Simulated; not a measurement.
A series of calculations on NiTe8Mo4

Part 1: Relaxation

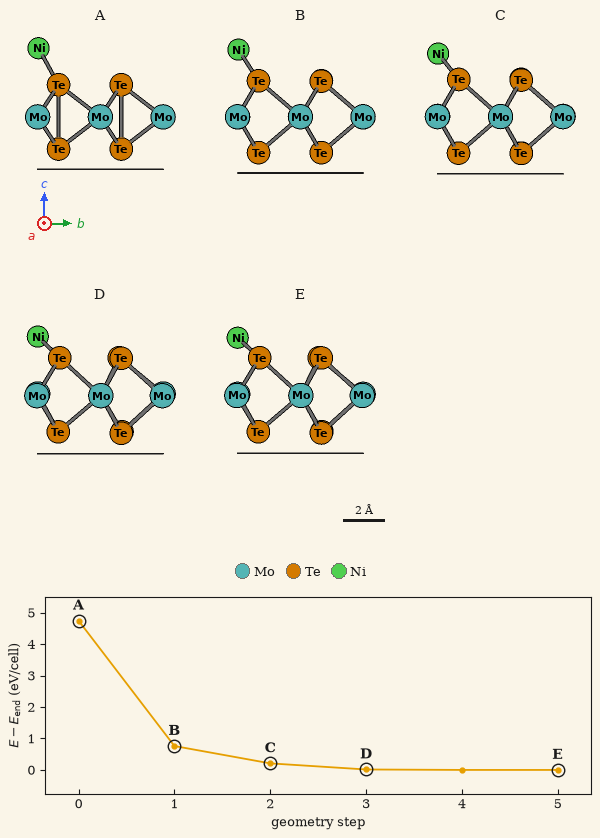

Frames of a relaxation of a slab of composition NiTe8Mo4, marked on the history of the run. The picture is a ball-and-stick view of the cell of the calculation, outlined in the plane, without the vacuum, seen along the a axis.

It is Ni on 2H-MoTe2 monolayer, set down by a guess. The run was meant to prepare an end point of a later path (adatom hop) calculation, from a guessed geometry.

These are results of DFT PBE, scalar-relativistic, plane waves, PAW, not measurements.

The input:
```yaml
crystal:
  lattice:
    - [7.1, 0.0, 0.0]
    - [-3.55, 6.14878, 0.0]
    - [0.0, 0.0, 15.15]
  atoms:
    - { symbol: Mo, position: [0.0, 0.0, 0.169967] }
    - { symbol: Te, position: [0.3333333, 0.1666667, 0.2739274] }
    - { symbol: Te, position: [0.3333333, 0.1666667, 0.0660066] }
    - { symbol: Mo, position: [0.0, 0.5, 0.169967] }
    - { symbol: Te, position: [0.3333333, 0.6666667, 0.2739274] }
    - { symbol: Te, position: [0.3333333, 0.6666667, 0.0660066] }
    - { symbol: Mo, position: [0.5, 0.0, 0.169967] }
    - { symbol: Te, position: [0.8333333, 0.1666667, 0.2739274] }
    - { symbol: Te, position: [0.8333333, 0.1666667, 0.0660066] }
    - { symbol: Mo, position: [0.5, 0.5, 0.169967] }
    - { symbol: Te, position: [0.8333333, 0.6666667, 0.2739274] }
    - { symbol: Te, position: [0.8333333, 0.6666667, 0.0660066] }
    - { symbol: Ni, position: [0.5049801, 0.0069944, 0.3920792], spin: 1.0 }
magnetization:
  spin_polarized: true
basis:
  ecutwfc: 420.0
kpoints:
  mp_grid: { grid: [2, 2, 1] }
hamiltonian:
  xc: pbe
scf:
  occupations: { method: gaussian, width: 0.05 }
  lower_state_search: "off"
relax:
  f_tol: 0.03
  max_steps: 60
  adjacent_minimum: "off"
```

Run as
```bash
dft run input.yaml --threads 4 --pin off --max-ram 10240MiB --backend cpu --events-out ev --progress --plain --runs-dir out
```

Describe the path.

Answer. Over 5 geometry steps the energy falls by 4.748 eV per cell of the calculation. The largest force component goes from 4.9 to 0.02 eV/Å. The largest move relative to the layer's centre is that of Ni13, 0.52 Å along the normal (−c). By element the largest moves are Ni 0.52 Å, Te 0.31 Å, Mo 0.08 Å. The cell doesn't change. Among the contacts that change: Mo7–Ni13 3.365 → 2.774 Å, Te11–Te12 3.150 → 3.677 Å, Te2–Te3 3.150 → 3.627 Å, Te5–Ni13 2.754 → 2.368 Å. Bond angles that change, for instance: Te2–Ni13–Te5 81.0° → 104.0°, Te2–Ni13–Te8 82.0° → 104.0°, Mo7–Te2–Ni13 78.8° → 64.3°. The program noted that the starting moments weren't kept. Cost: 27 s on 4 threads of AMD EPYC 9R45 96-Core Processor (Zen 5), on a shared host, peak memory 2 GiB. From step 0 to 1: Te atoms move most (0.19 Å), energy −3.987 eV per cell of the calculation. From step 1 to 2: Ni13 moves most (0.19 Å), energy −0.552 eV per cell of the calculation. From step 2 to 3: Ni13 moves most (0.19 Å), energy −0.194 eV per cell of the calculation. From step 3 to 5: Ni13 moves most (0.06 Å), energy −14.7 meV per cell of the calculation.

Limits of the set-up: the periodic images lie only 7.1 Å apart, so the values are limited by the cell's size.

Part 2: Relaxation

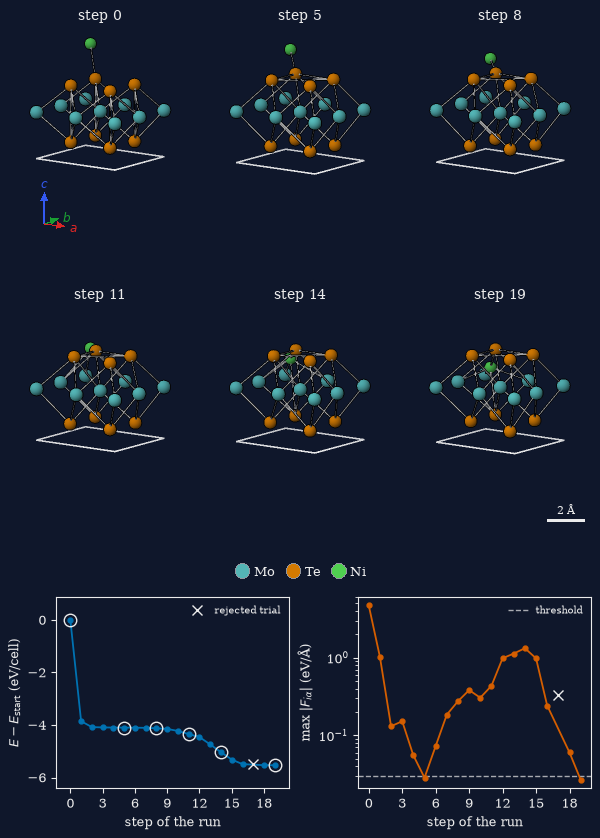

Frames of a relaxation of a slab of composition NiTe8Mo4, marked on the history of the run. A ball-and-stick model of the cell of the calculation, outlined in the plane, without the vacuum, seen slightly off an axis.

It is Ni on 2H-MoTe2 monolayer, set down by a guess. The run was meant to prepare an end point of a later path (adatom hop) calculation, from a guessed geometry.

The calculation used an electronic-structure code, DFT PBE, scalar-relativistic, plane waves, PAW.

Input
```yaml
crystal:
  lattice:
    - [7.1, 0.0, 0.0]
    - [-3.55, 6.14878, 0.0]
    - [0.0, 0.0, 15.15]
  atoms:
    - { symbol: Mo, position: [0.0, 0.0, 0.169967] }
    - { symbol: Te, position: [0.33333334, 0.16666668, 0.27392739] }
    - { symbol: Te, position: [0.33333334, 0.16666668, 0.0660066] }
    - { symbol: Mo, position: [1.0e-08, 0.50000003, 0.169967] }
    - { symbol: Te, position: [0.33333335, 0.66666671, 0.27392739] }
    - { symbol: Te, position: [0.33333335, 0.66666671, 0.0660066] }
    - { symbol: Mo, position: [0.5, 0.0, 0.169967] }
    - { symbol: Te, position: [0.83333334, 0.16666668, 0.27392739] }
    - { symbol: Te, position: [0.83333334, 0.16666668, 0.0660066] }
    - { symbol: Mo, position: [0.50000001, 0.50000003, 0.169967] }
    - { symbol: Te, position: [0.83333335, 0.66666671, 0.27392739] }
    - { symbol: Te, position: [0.83333335, 0.66666671, 0.0660066] }
    - { symbol: Ni, position: [0.16666666, -0.16666668, 0.38811881], spin: 1.0 }
magnetization:
  spin_polarized: true
basis:
  ecutwfc: 420.0
kpoints:
  mp_grid: { grid: [2, 2, 1] }
hamiltonian:
  xc: pbe
scf:
  occupations: { method: gaussian, width: 0.05 }
  lower_state_search: "off"
relax:
  f_tol: 0.03
  max_steps: 60
  adjacent_minimum: "off"
```

Command:
```bash
dft run input.yaml --threads 4 --pin off --max-ram 10240MiB --backend cpu --events-out ev --progress --plain --runs-dir out
```

Q: Describe the path.

A: After 18 accepted moves (19 points after the start) the energy has fallen by 5.532 eV per cell of the calculation. The largest force component goes from 4.7 to 0.027 eV/Å. The line search rejected the trial step at point 17 of the run, counted from 0. The forces were under the threshold at step 5 (counted from 0), but the run went on from there. The atom that moves furthest relative to the layer's centre is Ni13 (2.49 Å along the normal (−c)). Largest moves by element: Ni 2.49 Å, Te 0.58 Å, Mo 0.28 Å. The cell doesn't change. Among the contacts that change: Te12–Ni13 5.293 → 3.149 Å, Mo1–Ni13 3.889 → 2.356 Å, Te8–Te9 3.150 → 3.982 Å, Te11–Te12 3.150 → 3.637 Å. New near contacts form, among them: Mo1–Ni13 (3.89 → 2.36 Å), Mo4–Ni13 (3.89 → 2.36 Å), Mo7–Ni13 (3.89 → 2.36 Å). Bond angles that change, for instance: Mo10–Te5–Ni13 177.4° → 106.2°, Te8–Mo1–Te9 75.1° → 94.8°, Mo1–Te9–Mo4 86.7° → 71.3°. The program noted that the starting moments weren't kept. From step 0 to 5: Ni13 moves most (0.33 Å), energy −4.100 eV per cell of the calculation. From step 5 to 8: Ni13 moves most (0.50 Å), energy −25.9 meV per cell of the calculation. From step 8 to 11: Ni13 moves most (0.59 Å), energy −0.221 eV per cell of the calculation. From step 11 to 14: Ni13 moves most (0.58 Å), energy −0.689 eV per cell of the calculation. From step 14 to 19: Ni13 moves most (0.49 Å), energy −0.496 eV per cell of the calculation.

```json
{"step": "0", "E − E(0), meV/atom": "0.00", "largest force component, eV/Å": "4.6903", "note": ""}
{"step": "1", "E − E(0), meV/atom": "-296.48", "largest force component, eV/Å": "1.0240", "note": ""}
{"step": "2", "E − E(0), meV/atom": "-313.84", "largest force component, eV/Å": "0.1310", "note": ""}
{"step": "3", "E − E(0), meV/atom": "-314.75", "largest force component, eV/Å": "0.1521", "note": ""}
{"step": "4", "E − E(0), meV/atom": "-315.18", "largest force component, eV/Å": "0.0553", "note": ""}
{"step": "5", "E − E(0), meV/atom": "-315.35", "largest force component, eV/Å": "0.0285", "note": ""}
{"step": "6", "E − E(0), meV/atom": "-315.55", "largest force component, eV/Å": "0.0729", "note": ""}
{"step": "7", "E − E(0), meV/atom": "-316.01", "largest force component, eV/Å": "0.1850", "note": ""}
{"step": "8", "E − E(0), meV/atom": "-317.35", "largest force component, eV/Å": "0.2749", "note": ""}
{"step": "9", "E − E(0), meV/atom": "-319.17", "largest force component, eV/Å": "0.3821", "note": ""}
{"step": "10", "E − E(0), meV/atom": "-325.16", "largest force component, eV/Å": "0.3051", "note": ""}
{"step": "11", "E − E(0), meV/atom": "-334.37", "largest force component, eV/Å": "0.4332", "note": ""}
{"step": "12", "E − E(0), meV/atom": "-343.01", "largest force component, eV/Å": "0.9823", "note": ""}
{"step": "13", "E − E(0), meV/atom": "-364.72", "largest force component, eV/Å": "1.1280", "note": ""}
{"step": "14", "E − E(0), meV/atom": "-387.38", "largest force component, eV/Å": "1.3227", "note": ""}
{"step": "15", "E − E(0), meV/atom": "-409.02", "largest force component, eV/Å": "0.9788", "note": ""}
{"step": "16", "E − E(0), meV/atom": "-422.36", "largest force component, eV/Å": "0.2416", "note": ""}
{"step": "17", "E − E(0), meV/atom": "-421.41", "largest force component, eV/Å": "0.3336", "note": "rejected"}
{"step": "18", "E − E(0), meV/atom": "-425.46", "largest force component, eV/Å": "0.0603", "note": ""}
{"step": "19", "E − E(0), meV/atom": "-425.56", "largest force component, eV/Å": "0.0269", "note": ""}
```

Limits of the set-up: the periodic images lie only 7.1 Å apart, so the values are limited by the cell's size.

Part 3: Path

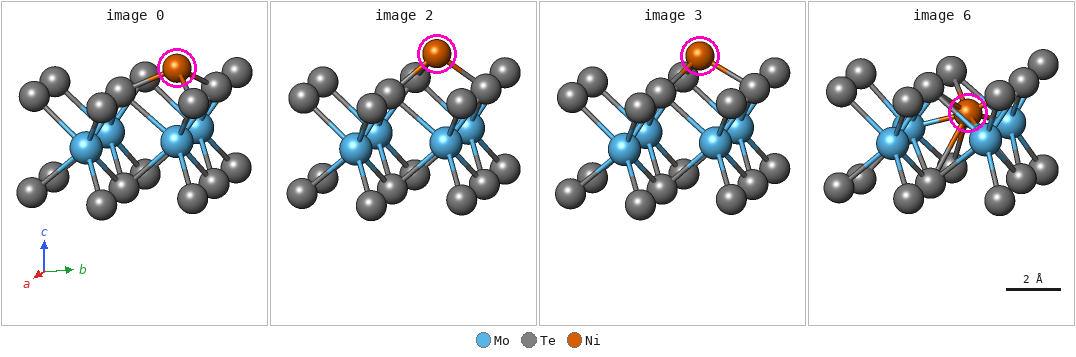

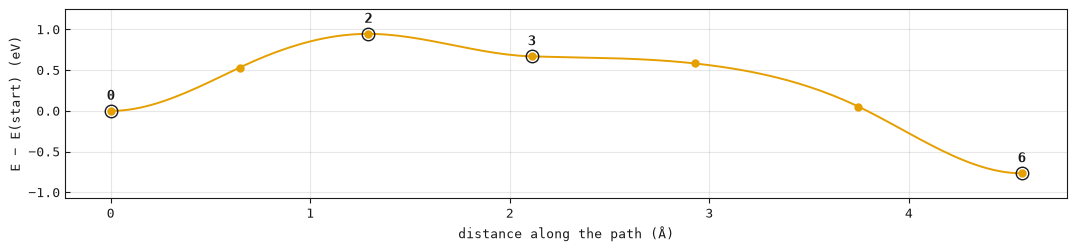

NEB run on Ni on 2H-MoTe2 monolayer (13 atoms in the cell). Images are numbered from 0 (start) to 6 (end). Style: ball-and-stick. Shown: the simulation cell, with the vacuum cut short (origin moved), slightly off an axis. The moving atom is ringed, with any periodic copies. Bonds to atoms that aren't drawn are left out.

All numbers below come from DFT PBE, scalar-relativistic, plane waves, PAW.

Input file:
```yaml
crystal:
  lattice:
    - [7.1, 0.0, 0.0]
    - [-3.55, 6.14878, 0.0]
    - [0.0, 0.0, 15.15]
  atoms:
    - { symbol: Mo, position: [-0.00314179, -0.00650769, 0.17129108] }
    - { symbol: Te, position: [0.32517324, 0.1757236, 0.29325956] }
    - { symbol: Te, position: [0.33565025, 0.16527955, 0.05400388] }
    - { symbol: Mo, position: [-0.00314698, 0.504051, 0.17129753] }
    - { symbol: Te, position: [0.32518927, 0.6501538, 0.29325938] }
    - { symbol: Te, position: [0.33564228, 0.67105686, 0.05400836] }
    - { symbol: Mo, position: [0.50038807, 0.00054497, 0.1750274] }
    - { symbol: Te, position: [0.85078106, 0.17572659, 0.29325977] }
    - { symbol: Te, position: [0.82985675, 0.16527943, 0.05400288] }
    - { symbol: Mo, position: [0.5074248, 0.50405234, 0.17129828] }
    - { symbol: Te, position: [0.83372284, 0.66721594, 0.29277654] }
    - { symbol: Te, position: [0.83371232, 0.66719716, 0.05008144] }
    - { symbol: Ni, position: [0.50039438, 0.00055445, 0.35811708] }
magnetization:
  spin_polarized: true
basis:
  ecutwfc: 420.0
kpoints:
  mp_grid: { grid: [2, 2, 1] }
hamiltonian:
  xc: pbe
scf:
  occupations: { method: gaussian, width: 0.05 }
  lower_state_search: "off"
neb:
  images: 5
  f_tol: 0.05
  initial_path: idpp
  max_iterations: 80
  final_atoms:
    - { symbol: Mo, position: [-0.01782076, 0.01782076, 0.1819898] }
    - { symbol: Te, position: [0.34046066, 0.18092134, 0.30575163] }
    - { symbol: Te, position: [0.33275618, 0.16551237, 0.06579148] }
    - { symbol: Mo, position: [-0.01782075, 0.46435849, 0.1819898] }
    - { symbol: Te, position: [0.34046068, 0.65953935, 0.30575163] }
    - { symbol: Te, position: [0.33275619, 0.66724384, 0.06579148] }
    - { symbol: Mo, position: [0.5356415, 0.01782076, 0.1819898] }
    - { symbol: Te, position: [0.83333331, 0.16666667, 0.31206891] }
    - { symbol: Te, position: [0.83333331, 0.16666667, 0.04921986] }
    - { symbol: Mo, position: [0.5, 0.50000001, 0.18187357] }
    - { symbol: Te, position: [0.81907866, 0.65953935, 0.30575163] }
    - { symbol: Te, position: [0.83448763, 0.66724384, 0.06579148] }
    - { symbol: Ni, position: [0.16666666, -0.16666667, 0.22396173] }
  order_check: true
```

Command:
```bash
dft run input.yaml --threads 4 --pin off --max-ram 10240MiB --backend cpu --events-out ev --progress --plain --runs-dir out
```

Describe the mechanism and the energy profile.

Answer. Forward barrier 0.95 eV, backward barrier 1.71 eV, with image 2 at the top; the reaction energy is −0.77 eV. The Ni atom travels furthest, 2.89 Å from end to end, on a path that bends up to 1.47 Å away from the straight line. At the highest image its nearest neighbour (Te) is 2.35 Å away, against 2.37 Å at the start, and the surrounding atoms stand up to 0.22 Å off the mean of their end positions. The band converged in 10 iterations, with a climbing image at the top.

Limits of the set-up: the periodic images lie only 7.1 Å apart, so the values are limited by the cell's size.
